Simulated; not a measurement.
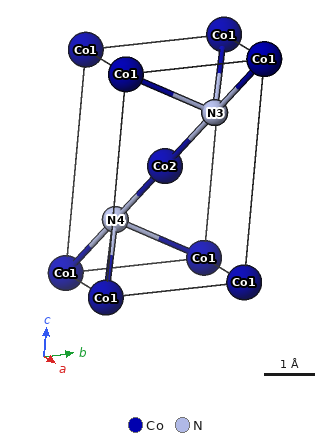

The structure as given in the input (ball-and-stick view of the reduced cell, seen slightly off an axis; atoms are numbered from 1 in the order of the input). Near neighbours in the crystal (not all of them lie inside the picture): Co has 6 N at 2.05 Å; N has 6 Co at 2.05 Å.

**Geometry relaxation of CoN (part 1 of 2)**

System: CoN (Fm-3m, 4 atoms in the cell).
Method: DFT, r2SCAN, plane waves, PAW, Ueff = 8 eV on Co d, spin-polarised.

The structure is a generated one, with these elements put on the sites of a known structure type; it need not be a known phase. Figures and captions count atoms from 1; the log counts them from 0 in places.

**Output**
```
basis.fft_grid_basis auto: the FFT boxes are laid along the combinations [[1, -1, 0], [0, 1, 0], [0, -1, 1]] of the cell's own vectors, 2.892, 5.010 and 2.892 Å long. The dense box has 24×40×24 points. Along the cell's own vectors, as sized, it would have 40×40×40, 2.78 times as many. Of the 24 symmetry operations that the crystal satisfies within crystal.symmetry.tolerance (time reversal apart; of a slab, those that keep its plane) the dense box along the cell's own vectors carries 24, and the one as laid loses 16 of those. basis.fft_grid_basis: typed keeps the cell's own vectors: state it where this run's energies or levels are differenced outside the engine with another run's, or held beside a run that keeps those vectors. Those combinations have planes normal to reciprocal vector 3, as the cell's own vectors have. Each planar average written beside output.write_density, output.write_potential has a row for each plane of the box: 24. The volumetric files lie along those combinations, not along the cell's own vectors: a cube or XSF file states them, and fields.json those of NumPy files.
Co: projections on atomic orbitals take those of the free atom [Ne] 3s2 3p6 3d7 4s2, of charge +0.00 (hamiltonian.pseudopotentials.projection_atoms); the dataset's partial waves leave at most 1.4e-6 of an orbital's norm unspanned inside its sphere
N: projections on atomic orbitals take those of the free atom [He] 2s2 2p3, of charge +0.00 (hamiltonian.pseudopotentials.projection_atoms); the dataset's partial waves leave at most 9.3e-9 of an orbital's norm unspanned inside its sphere
band count auto-derived: 29 (N_el = 44.0; filled up to band 22; 27 by the electrons, moments and atoms)
Engine: dft, x86_64-unknown-linux-gnu
Pseudopotentials: kind: paw
Pseudopotential: Co, paw, valence charge 17, recommended cutoff 500 eV (meta_gga), Co.paw
Pseudopotential: N, paw, valence charge 5, recommended cutoff 500 eV (meta_gga), N.paw
Functional definition: r2SCAN
  parameter k0 = 0.174
  parameter k1 = 0.065
  parameter a1 = 4.9479
  exchange = r2scan_x(k0 = k0, k1 = k1, a1 = a1)
  correlation = r2scan_c
Crystal: 4 atoms, lattice volume = 34.219 Å³
Basis set: ecut = 500 eV, 845 PW (Γ), FFT grids on a1−a2, a2, −a2+a3, exchange–correlation on 96×160×96 points (64 copies of the dense FFT grid, shifted against one another)
Bands: 29, of which v1, the nominal top of the filled ones, is band 22 counted from 1 (21 counted from 0)
Symmetry: 24 space group operations
Space group: Fm-3m (ITA 225), of the structure as read, at distance tolerance 3.2e-5 Å
k-points: 44 of 343
Non-local potential: Co, projectors of the file, l = 0: 3, l = 1: 2, l = 2: 3, l = 3: 1
Non-local potential: N, projectors of the file, l = 0: 2, l = 1: 2, l = 2: 1
PAW form: soft (Blöchl's): semilocal exchange-correlation on the pseudo side does not see the compensation charge
PAW frozen core: Co, regenerated for the run's functional (the file was generated under x = pbe(κ = 0.804, μ = 0.2195149727645171), c = pbe(β = 0.06672455060314922))
PAW frozen core: N, regenerated for the run's functional (the file was generated under x = pbe(κ = 0.804, μ = 0.2195149727645171), c = pbe(β = 0.06672455060314922))
PAW one-centre angular grid: Co, 590 points (default); XC on 160 Gauss nodes
PAW one-centre angular grid: N, 302 points (default); XC on 160 Gauss nodes
Initial density: superposition of atomic densities (chi_scale 0.1, normalization cell, long waves kept (reshape's long-wave potential 0.00 eV rms))
Initial wavefunctions: pseudopotential atomic-orbital guess
Functional: x = r2scan, c = r2scan; τ floored in thin density (d = 2e-4 eV/Å³)
SCF iter   1: F=—  HF=-11018.787875 eV  |F-HF|=—  |Δ(HF+E_count)|=         —  Δρ=1.81e-1 (↑1.81e-1 ↓1.81e-1)  dr2=3.52e1  dr2_τ=1.15e-1  dr2_m=0.00e0  M=0.000 μB ∫|m|=0.000 μB  β_m=0.30  ethr=3.10e-3  ⟨swp⟩=5.1  Hψ=4568  notcnv=0
preconditioner: auto → Kerker (q_TF=auto, 2.845 Å⁻¹)  [metal: Δε(μ)=0.009 eV  Ē_g=11.241 eV  σ=0.011 eV  W_gap=0.21  n_scr=16 (ndim 8)  ℏωp=33.6 eV  f_vac=0.000  D(μ)=3.97/eV (n_scr^D=60)]
spin=Collinear: Kerker preconditioning applied to the charge; magnetization (m = ρ↑ − ρ↓) channel mixes plain (no charge-response kernel on spin).
SCF iter   2: F=—  HF=-11015.892098 eV  |F-HF|=—  |Δ(HF+E_count)|=    2.90e0  Δρ=7.56e-2 (↑7.56e-2 ↓7.56e-2)  dr2=2.66e0  dr2_τ=2.19e-1  dr2_m=0.00e0  M=0.000 μB ∫|m|=0.000 μB  β_m=0.27  ethr=3.10e-3  ⟨swp⟩=3.0  Hψ=3017  notcnv=0  defer=97
preconditioner: auto → none  [insulator: Δε(μ)=0.039 eV  Ē_g=10.852 eV  σ=0.011 eV  W_gap=0.66  n_scr=16 (ndim 8)  ℏωp=33.6 eV  f_vac=0.000  D(μ)=1.70/eV (n_scr^D=16)  ε∞_Penn≈10.6]
SCF iter   3: F=—  HF=-11012.285810 eV  |F-HF|=—  |Δ(HF+E_count)|=    3.61e0  Δρ=2.60e-1 (↑2.08e-1 ↓2.60e-1)  dr2=1.22e0  dr2_τ=2.69e-1  dr2_m=1.69e1  M=5.012 μB ∫|m|=5.012 μB  ethr=3.10e-3  ⟨swp⟩=2.9  Hψ=2212  notcnv=0  defer=91
Mixer restart at iter 3: flushing history
SCF iter   4: F=—  HF=-11015.514186 eV  |F-HF|=—  |Δ(HF+E_count)|=         —  Δρ=5.51e-2 (↑5.51e-2 ↓3.93e-2)  dr2=1.14e0  dr2_τ=4.40e-2  dr2_m=2.18e-1  M=3.872 μB ∫|m|=3.942 μB  β_m=0.27  ethr=2.77e-3  ⟨swp⟩=3.8  Hψ=5207  notcnv=0  defer=99
SCF iter   5: F=—  HF=-11017.086711 eV  |F-HF|=—  |Δ(HF+E_count)|=    1.57e0  Δρ=5.36e-2 (↑2.92e-2 ↓5.36e-2)  dr2=6.52e-1  dr2_τ=2.25e-2  dr2_m=3.94e-1  M=3.517 μB ∫|m|=3.581 μB  β_m=0.37  ethr=2.60e-3  ⟨swp⟩=2.6  Hψ=4363  notcnv=0  defer=158
SCF iter   6: F=—  HF=-11018.695116 eV  |F-HF|=—  |Δ(HF+E_count)|=    1.61e0  Δρ=5.97e-2 (↑3.92e-2 ↓5.97e-2)  dr2=1.77e0  dr2_τ=2.85e-2  dr2_m=1.59e-1  M=3.542 μB ∫|m|=3.658 μB  β_m=0.26  ethr=1.48e-3  ⟨swp⟩=2.7  Hψ=4285  notcnv=0  defer=161
SCF iter   7: F=—  HF=-11020.603109 eV  |F-HF|=—  |Δ(HF+E_count)|=    1.91e0  Δρ=4.16e-2 (↑3.40e-2 ↓4.16e-2)  dr2=3.55e-2  dr2_τ=1.18e-2  dr2_m=3.90e-1  M=2.552 μB ∫|m|=3.073 μB  β_m=0.73  ethr=1.48e-3  ⟨swp⟩=2.9  Hψ=4360  notcnv=0  defer=155
SCF iter   8: F=—  HF=-11022.232929 eV  |F-HF|=—  |Δ(HF+E_count)|=    1.63e0  Δρ=5.33e-2 (↑4.18e-2 ↓5.33e-2)  dr2=1.34e-1  dr2_τ=2.79e-2  dr2_m=6.53e-1  M=1.462 μB ∫|m|=3.336 μB  β_m=0.45  ethr=8.06e-5  ⟨swp⟩=3.0  Hψ=5903  notcnv=0  defer=155
SCF iter   9: F=—  HF=-11023.474587 eV  |F-HF|=—  |Δ(HF+E_count)|=    1.24e0  Δρ=5.84e-2 (↑5.84e-2 ↓3.69e-2)  dr2=4.55e-1  dr2_τ=1.72e-2  dr2_m=5.73e-1  M=0.000 μB ∫|m|=3.513 μB  β_m=0.32  ethr=8.06e-5  ⟨swp⟩=3.2  Hψ=6119  notcnv=0  defer=153
SCF iter  10: F=—  HF=-11023.621032 eV  |F-HF|=—  |Δ(HF+E_count)|=   1.46e-1  Δρ=2.94e-2 (↑2.01e-2 ↓2.94e-2)  dr2=4.62e-1  dr2_τ=7.92e-3  dr2_m=3.17e-2  M=0.000 μB ∫|m|=3.350 μB  β_m=0.57  ethr=8.06e-5  ⟨swp⟩=3.0  Hψ=5514  notcnv=0  defer=189
SCF iter  11: F=—  HF=-11023.746555 eV  |F-HF|=—  |Δ(HF+E_count)|=   1.26e-1  Δρ=3.50e-2 (↑1.86e-2 ↓3.50e-2)  dr2=5.14e-1  dr2_τ=8.57e-3  dr2_m=1.01e-1  M=0.000 μB ∫|m|=3.637 μB  β_m=0.78  ethr=8.06e-5  ⟨swp⟩=3.0  Hψ=4788  notcnv=0  defer=189
SCF iter  12: F=—  HF=-11023.782261 eV  |F-HF|=—  |Δ(HF+E_count)|=   3.57e-2  Δρ=2.00e-2 (↑2.00e-2 ↓1.61e-2)  dr2=7.25e-2  dr2_τ=5.83e-3  dr2_m=8.04e-2  M=0.000 μB ∫|m|=3.584 μB  β_m=0.89  ethr=8.06e-5  ⟨swp⟩=3.0  Hψ=5204  notcnv=0  defer=193
SCF iter  13: F=—  HF=-11023.803427 eV  |F-HF|=—  |Δ(HF+E_count)|=   2.12e-2  Δρ=1.31e-2 (↑8.47e-3 ↓1.31e-2)  dr2=1.46e-2  dr2_τ=7.70e-4  dr2_m=3.42e-2  M=0.000 μB ∫|m|=3.599 μB  β_m=0.95  ethr=8.06e-5  ⟨swp⟩=2.9  Hψ=4724  notcnv=0  defer=193
SCF iter  14: F=—  HF=-11023.766955 eV  |F-HF|=—  |Δ(HF+E_count)|=   3.65e-2  Δρ=2.32e-2 (↑2.32e-2 ↓1.84e-2)  dr2=1.17e-2  dr2_τ=2.83e-3  dr2_m=1.31e-1  M=0.000 μB ∫|m|=3.808 μB  β_m=0.97  ethr=3.32e-5  ⟨swp⟩=2.5  Hψ=4607  notcnv=0  defer=191  recentre
SCF iter  15: F=—  HF=-11023.769468 eV  |F-HF|=—  |Δ(HF+E_count)|=   2.51e-3  Δρ=2.11e-2 (↑2.11e-2 ↓1.89e-2)  dr2=3.23e-3  dr2_τ=2.83e-3  dr2_m=1.22e-1  M=0.000 μB ∫|m|=3.836 μB  β_m=0.27  ethr=2.66e-5  ⟨swp⟩=2.2  Hψ=3744  notcnv=0  defer=190
SCF iter  16: F=—  HF=-11023.806658 eV  |F-HF|=—  |Δ(HF+E_count)|=   3.72e-2  Δρ=1.67e-2 (↑1.67e-2 ↓1.46e-2)  dr2=1.34e-2  dr2_τ=3.18e-3  dr2_m=7.33e-2  M=0.000 μB ∫|m|=3.989 μB  β_m=0.90  ethr=7.35e-6  ⟨swp⟩=3.0  Hψ=5195  notcnv=0  defer=190
SCF iter  17: F=—  HF=-11023.846539 eV  |F-HF|=—  |Δ(HF+E_count)|=   3.99e-2  Δρ=1.62e-3 (↑1.53e-3 ↓1.62e-3)  dr2=1.02e-3  dr2_τ=4.28e-5  dr2_m=3.48e-4  M=0.000 μB ∫|m|=4.209 μB  β_m=0.74  ethr=7.35e-6  ⟨swp⟩=3.2  Hψ=6111  notcnv=0  defer=190
SCF iter  18: F=—  HF=-11023.848987 eV  |F-HF|=—  |Δ(HF+E_count)|=   2.45e-3  Δρ=4.41e-4 (↑4.41e-4 ↓2.84e-4)  dr2=5.42e-5  dr2_τ=2.07e-6  dr2_m=3.06e-5  M=0.000 μB ∫|m|=4.108 μB  β_m=0.84  ethr=2.32e-6  ⟨swp⟩=2.8  Hψ=5277  notcnv=0  defer=190
SCF iter  19: F=—  HF=-11023.849006 eV  |F-HF|=—  |Δ(HF+E_count)|=   1.86e-5  Δρ=1.81e-4 (↑1.81e-4 ↓7.46e-5)  dr2=1.77e-5  dr2_τ=3.81e-7  dr2_m=1.35e-6  M=0.000 μB ∫|m|=4.108 μB  β_m=0.85  ethr=1.23e-7  ⟨swp⟩=2.3  Hψ=4402  notcnv=0  defer=190
SCF iter  20: F=—  HF=-11023.849006 eV  |F-HF|=—  |Δ(HF+E_count)|=   3.51e-7  Δρ=5.83e-5 (↑5.83e-5 ↓2.31e-5)  dr2=8.00e-7  dr2_τ=1.54e-8  dr2_m=4.08e-7  M=0.000 μB ∫|m|=4.108 μB  β_m=0.93  ethr=4.03e-8  ⟨swp⟩=2.0  Hψ=3336  notcnv=0  defer=190
SCF iter  21: F=-11023.849008 eV  HF=-11023.849008 eV  |F-HF|=1.01e-8  |Δ(HF+E_count)|=   2.14e-6  Δρ=1.14e-5 (↑9.86e-6 ↓1.14e-5)  dr2=5.55e-8  dr2_τ=1.33e-9  dr2_m=1.72e-8  M=0.000 μB ∫|m|=4.106 μB  ethr=2.27e-10  ⟨swp⟩=1.6  Hψ=7798  notcnv=0
SCF 1 converged in 21 iterations: F = -11023.849008 eV  dr2 = 5.55e-8
  greatest PAW one-centre occupation: 1.005 electrons in one spin orbital (limit 2), on the Co atom at site 1 (counted from 0), in its partial waves of l = 1
the input gives no starting moments: this run first made a single point of its starting geometry. This run's own SCFs start from that state's density, with starting moments (0.97, 0.97, -0.92, -0.92 Bohr magnetons, atom by atom). Of the state that the single point found these notices stand: filled_band_counts_differ_across_k_points.
Initial density: read from a saved state, or passed on in memory by an earlier SCF of this step, an earlier step, the calling program or the single point that the run made first
Stability of the state it starts from, as read at its close in the collinear treatment: not read negative (Ritz values of 1 − χ₀K, real part plus size of imaginary part, from 0.23 to 0.31, by its mixing steps under the symmetry group of the SCF that read it); nothing settles its magnetic order
Starting moments: Σ|m| = 3.78 μB on 4 of 4 sites; this step starts from the density that it was given
iter 1 solved again at ethr=1.14e-8 eV; its pass at ethr=3.10e-3 eV (dr2=5.00e-6 eV) is discarded
SCF iter   1: F=—  HF=-11023.849007 eV  |F-HF|=—  |Δ(HF+E_count)|=         —  Δρ=1.12e-5 (↑9.78e-6 ↓1.12e-5)  dr2=5.23e-8  dr2_τ=1.27e-9  dr2_m=1.73e-8  M=0.000 μB ∫|m|=4.106 μB  β_m=0.30  ethr=1.14e-8  ⟨swp⟩=4.1  Hψ=18038  notcnv=0
preconditioner: auto → Kerker (q_TF=auto, 2.845 Å⁻¹)  [metal: Δε(μ)=0.008 eV  Ē_g=13.270 eV  σ=0.011 eV  W_gap=0.17  n_scr=16 (ndim 8)  ℏωp=33.6 eV  f_vac=0.000  D(μ)=1.56/eV (n_scr^D=16)]
spin=Collinear: Kerker preconditioning applied to the charge; magnetization (m = ρ↑ − ρ↓) channel mixes plain (no charge-response kernel on spin).
SCF iter   2: F=-11023.849008 eV  HF=-11023.849008 eV  |F-HF|=3.01e-8  |Δ(HF+E_count)|=   6.34e-7  Δρ=9.36e-6 (↑7.92e-6 ↓9.36e-6)  dr2=2.59e-8  dr2_τ=7.28e-10  dr2_m=1.59e-8  M=0.000 μB ∫|m|=4.106 μB  ethr=1.19e-10  ⟨swp⟩=8.3  Hψ=14439  notcnv=0
SCF 2 converged in 2 iterations: F = -11023.849008 eV  dr2 = 2.59e-8
relax step   1: F+E_penalty+E_count = -11023.84900812 eV  Δ(F+E_penalty+E_count) = +0.000e0 eV  max|allowed force component| = 1.157e-28 eV/Å  Δτ_max = 0.0000 Å  P = +7.496 GPa  Ω = 34.219 Å³  (2 SCF iters, dr2 threshold 1.00e-7 eV, accepted)
Crystal: 4 atoms, lattice volume = 34.731 Å³
Basis set: ecut = 500 eV, 893 PW (Γ), FFT grids on a1−a2, a2, −a2+a3, exchange–correlation on 96×160×96 points (64 copies of the dense FFT grid, shifted against one another)
Initial density: handed on by an earlier stage of this run
Initial wavefunctions: those handed on with the density
iter 1 solved again at ethr=4.04e-6 eV; its pass at ethr=3.10e-3 eV (dr2=1.78e-3 eV) is discarded
SCF iter   1: F=—  HF=-11023.857486 eV  |F-HF|=—  |Δ(HF+E_count)|=         —  Δρ=3.02e-3 (↑3.02e-3 ↓1.05e-3)  dr2=1.88e-3  dr2_τ=4.01e-3  dr2_m=8.73e-4  M=0.000 μB ∫|m|=4.164 μB  β_m=0.30  ethr=4.04e-6  ⟨swp⟩=2.2  Hψ=11927  notcnv=0
preconditioner: auto → Kerker (q_TF=auto, 2.838 Å⁻¹)  [metal: Δε(μ)=0.008 eV  Ē_g=13.142 eV  σ=0.011 eV  W_gap=0.18  n_scr=16 (ndim 8)  ℏωp=33.3 eV  f_vac=0.000  D(μ)=1.56/eV (n_scr^D=16)]
spin=Collinear: Kerker preconditioning applied to the charge; magnetization (m = ρ↑ − ρ↓) channel mixes plain (no charge-response kernel on spin).
SCF iter   2: F=—  HF=-11023.867047 eV  |F-HF|=—  |Δ(HF+E_count)|=   9.56e-3  Δρ=1.72e-3 (↑1.72e-3 ↓1.08e-3)  dr2=6.86e-4  dr2_τ=3.87e-5  dr2_m=4.38e-4  M=0.000 μB ∫|m|=4.167 μB  β_m=0.51  ethr=4.04e-6  ⟨swp⟩=2.0  Hψ=5107  notcnv=0
SCF iter   3: F=—  HF=-11023.867510 eV  |F-HF|=—  |Δ(HF+E_count)|=   4.63e-4  Δρ=1.44e-3 (↑1.44e-3 ↓5.00e-4)  dr2=2.91e-4  dr2_τ=1.15e-5  dr2_m=2.52e-4  M=0.000 μB ∫|m|=4.182 μB  β_m=0.57  ethr=1.56e-6  ⟨swp⟩=2.0  Hψ=4266  notcnv=0
SCF iter   4: F=—  HF=-11023.867772 eV  |F-HF|=—  |Δ(HF+E_count)|=   2.62e-4  Δρ=5.05e-4 (↑4.50e-4 ↓5.05e-4)  dr2=8.29e-5  dr2_τ=2.39e-6  dr2_m=3.96e-5  M=0.000 μB ∫|m|=4.196 μB  β_m=0.78  ethr=6.61e-7  ⟨swp⟩=2.5  Hψ=4830  notcnv=0
SCF iter   5: F=—  HF=-11023.867812 eV  |F-HF|=—  |Δ(HF+E_count)|=   4.00e-5  Δρ=6.30e-4 (↑6.30e-4 ↓6.36e-5)  dr2=1.24e-4  dr2_τ=3.00e-6  dr2_m=2.73e-5  M=0.000 μB ∫|m|=4.204 μB  β_m=0.79  ethr=1.88e-7  ⟨swp⟩=2.0  Hψ=4213  notcnv=0
SCF iter   6: F=—  HF=-11023.867822 eV  |F-HF|=—  |Δ(HF+E_count)|=   1.02e-5  Δρ=1.88e-4 (↑1.88e-4 ↓9.52e-5)  dr2=1.61e-5  dr2_τ=1.21e-7  dr2_m=1.83e-6  M=0.000 μB ∫|m|=4.210 μB  β_m=0.89  ethr=1.88e-7  ⟨swp⟩=2.1  Hψ=3881  notcnv=0
SCF iter   7: F=—  HF=-11023.867822 eV  |F-HF|=—  |Δ(HF+E_count)|=   4.08e-7  Δρ=5.14e-5 (↑5.14e-5 ↓2.54e-5)  dr2=1.52e-6  dr2_τ=3.74e-8  dr2_m=1.33e-7  M=0.000 μB ∫|m|=4.212 μB  β_m=0.95  ethr=3.66e-8  ⟨swp⟩=2.1  Hψ=4386  notcnv=0
SCF iter   8: F=-11023.867823 eV  HF=-11023.867823 eV  |F-HF|=1.09e-7  |Δ(HF+E_count)|=   2.36e-7  Δρ=2.22e-5 (↑2.22e-5 ↓1.07e-5)  dr2=2.48e-7  dr2_τ=2.76e-9  dr2_m=2.21e-8  M=0.000 μB ∫|m|=4.211 μB  ethr=9.09e-10  ⟨swp⟩=6.0  Hψ=15254  notcnv=0
SCF 3 converged in 8 iterations: F = -11023.867823 eV  dr2 = 2.48e-7
relax step   2: F+E_penalty+E_count = -11023.86782261 eV  Δ(F+E_penalty+E_count) = -1.881e-2 eV  max|allowed force component| = 1.683e-28 eV/Å  Δτ_max = 0.0000 Å  P = +4.743 GPa  Ω = 34.731 Å³  energy of the carried Pulay correction = -7.122e-4 eV  (8 SCF iters, dr2 threshold 4.00e-7 eV, accepted)
[... from here on the SCF iterations and repeated set-up lines of each step are left out, up to the last step ...]
SCF 4 converged in 10 iterations: F = -11023.883799 eV  dr2 = 2.58e-7
relax step   3: F+E_penalty+E_count = -11023.88379922 eV  Δ(F+E_penalty+E_count) = -1.598e-2 eV  max|allowed force component| = 5.259e-29 eV/Å  Δτ_max = 0.0000 Å  P = +1.161 GPa  Ω = 35.649 Å³  energy of the carried Pulay correction = -1.962e-3 eV  (10 SCF iters, dr2 threshold 4.00e-7 eV, accepted)
SCF 5 converged in 9 iterations: F = -11023.884312 eV  dr2 = 3.41e-8
relax step   4: F+E_penalty+E_count = -11023.88431208 eV  Δ(F+E_penalty+E_count) = -5.129e-4 eV  max|allowed force component| = 1.398e-27 eV/Å  Δτ_max = 0.0000 Å  P = -0.391 GPa  Ω = 36.062 Å³  energy of the carried Pulay correction = -2.514e-3 eV  (9 SCF iters, dr2 threshold 4.00e-7 eV, accepted)
SCF 6 converged in 7 iterations: F = -11023.884685 eV  dr2 = 4.59e-8
relax step   5: F+E_penalty+E_count = -11023.88468511 eV  Δ(F+E_penalty+E_count) = -3.730e-4 eV  max|allowed force component| = 6.395e-28 eV/Å  Δτ_max = 0.0000 Å  P = -0.045 GPa  Ω = 35.967 Å³  energy of the carried Pulay correction = -2.388e-3 eV  (7 SCF iters, dr2 threshold 4.00e-7 eV, accepted)
SCF 7 converged in 6 iterations: F = -11023.884728 eV  dr2 = 2.13e-8
relax step   6: F+E_penalty+E_count = -11023.88472812 eV  Δ(F+E_penalty+E_count) = -4.301e-5 eV  max|allowed force component| = 8.415e-29 eV/Å  Δτ_max = 0.0000 Å  P = +0.019 GPa  Ω = 35.954 Å³  energy of the carried Pulay correction = -2.371e-3 eV  (6 SCF iters, dr2 threshold 3.53e-8 eV, accepted)
SCF 8 converged in 11 iterations: F = -11023.887331 eV  dr2 = 5.52e-13
relax step   7: F+E_penalty+E_count = -11023.88733124 eV  Δ(F+E_penalty+E_count) = -2.603e-3 eV  max|allowed force component| = 9.453e-29 eV/Å  Δτ_max = 0.0000 Å  P = +0.062 GPa  Ω = 35.954 Å³  stress off target by 7.43e-2 GPa  SCF on the basis re-selected at this cell (its energy is not comparable with the rows above)  (11 SCF iters)
SCF 9 converged in 7 iterations: F = -11023.887311 eV  dr2 = 1.12e-9
relax step   8: F+E_penalty+E_count = -11023.88731117 eV  Δ(F+E_penalty+E_count) = +2.007e-5 eV  max|allowed force component| = 6.542e-28 eV/Å  Δτ_max = 0.0000 Å  P = -0.000 GPa  Ω = 35.972 Å³  energy of the carried Pulay correction = -2.372e-5 eV  (7 SCF iters, dr2 threshold 1.38e-8 eV, accepted)
iter 1 solved again at ethr=1.14e-8 eV; its pass at ethr=3.10e-3 eV (dr2=5.00e-6 eV) is discarded
SCF iter   1: F=—  HF=-11023.887337 eV  |F-HF|=—  |Δ(HF+E_count)|=         —  Δρ=1.46e-6 (↑1.44e-6 ↓1.46e-6)  dr2=5.43e-10  dr2_τ=1.69e-10  dr2_m=1.27e-10  M=0.000 μB ∫|m|=4.524 μB  β_m=0.30  ethr=1.14e-8  ⟨swp⟩=4.0  Hψ=17935  notcnv=0
preconditioner: auto → Kerker (q_TF=auto, 2.821 Å⁻¹)  [metal: Δε(μ)=0.026 eV  Ē_g=12.940 eV  σ=0.011 eV  W_gap=0.48  n_scr=16 (ndim 8)  ℏωp=32.8 eV  f_vac=0.000  D(μ)=0.82/eV (n_scr^D=2)]
spin=Collinear: Kerker preconditioning applied to the charge; magnetization (m = ρ↑ − ρ↓) channel mixes plain (no charge-response kernel on spin).
SCF iter   2: F=—  HF=-11023.887332 eV  |F-HF|=—  |Δ(HF+E_count)|=   4.69e-6  Δρ=1.13e-6 (↑8.10e-7 ↓1.13e-6)  dr2=3.64e-10  dr2_τ=3.66e-11  dr2_m=6.11e-11  M=0.000 μB ∫|m|=4.524 μB  β_m=0.47  ethr=1.23e-12  ⟨swp⟩=3.0  Hψ=5401  notcnv=0
SCF iter   3: F=—  HF=-11023.887332 eV  |F-HF|=—  |Δ(HF+E_count)|=  2.60e-10  Δρ=6.87e-7 (↑4.02e-7 ↓6.87e-7)  dr2=9.03e-11  dr2_τ=1.06e-11  dr2_m=4.42e-11  M=0.000 μB ∫|m|=4.524 μB  β_m=0.68  ethr=1.00e-12  ⟨swp⟩=2.2  Hψ=3723  notcnv=0
SCF iter   4: F=—  HF=-11023.887332 eV  |F-HF|=—  |Δ(HF+E_count)|=  3.15e-10  Δρ=6.20e-7 (↑6.20e-7 ↓3.27e-7)  dr2=1.01e-10  dr2_τ=1.99e-12  dr2_m=4.40e-11  M=0.000 μB ∫|m|=4.524 μB  β_m=0.84  ethr=1.00e-12  ⟨swp⟩=5.8  Hψ=10775  notcnv=0
SCF iter   5: F=—  HF=-11023.887332 eV  |F-HF|=—  |Δ(HF+E_count)|=  1.09e-10  Δρ=3.50e-7 (↑3.50e-7 ↓3.14e-7)  dr2=3.49e-11  dr2_τ=1.25e-12  dr2_m=2.27e-11  M=0.000 μB ∫|m|=4.524 μB  β_m=0.92  ethr=1.00e-12  ⟨swp⟩=4.5  Hψ=10926  notcnv=0
SCF iter   6: F=—  HF=-11023.887332 eV  |F-HF|=—  |Δ(HF+E_count)|=  1.86e-10  Δρ=5.16e-7 (↑5.16e-7 ↓2.21e-7)  dr2=1.08e-10  dr2_τ=1.59e-12  dr2_m=1.31e-11  M=0.000 μB ∫|m|=4.524 μB  β_m=0.96  ethr=1.00e-12  ⟨swp⟩=6.0  Hψ=11286  notcnv=0
SCF iter   7: F=-11023.887332 eV  HF=-11023.887332 eV  |F-HF|=1.46e-11  |Δ(HF+E_count)|=  1.09e-11  Δρ=3.02e-7 (↑3.02e-7 ↓1.12e-7)  dr2=3.38e-11  dr2_τ=4.79e-13  dr2_m=5.04e-12  M=0.000 μB ∫|m|=4.524 μB  ethr=1.00e-12  ⟨swp⟩=4.1  Hψ=10531  notcnv=0
SCF 10 converged in 7 iterations: F = -11023.887332 eV  dr2 = 3.38e-11
relax step   9: F+E_penalty+E_count = -11023.88733229 eV  Δ(F+E_penalty+E_count) = -2.112e-5 eV  max|allowed force component| = 6.952e-28 eV/Å  Δτ_max = 0.0000 Å  P = -0.000 GPa  Ω = 35.972 Å³  stress off target by 4.97e-3 GPa  SCF on the basis re-selected at this cell (its energy is not comparable with the rows above)  (7 SCF iters)
```

The run behind this (4 atoms in its input) took 55 s on one thread of AMD EPYC 9R45 (Zen 5). Launch command: `dft run input.yaml --threads 1 --pin off --max-ram 2560MiB --backend cpu --events-out ev --progress --plain --runs-dir out`. The host was shared with other jobs. The program was a development build.
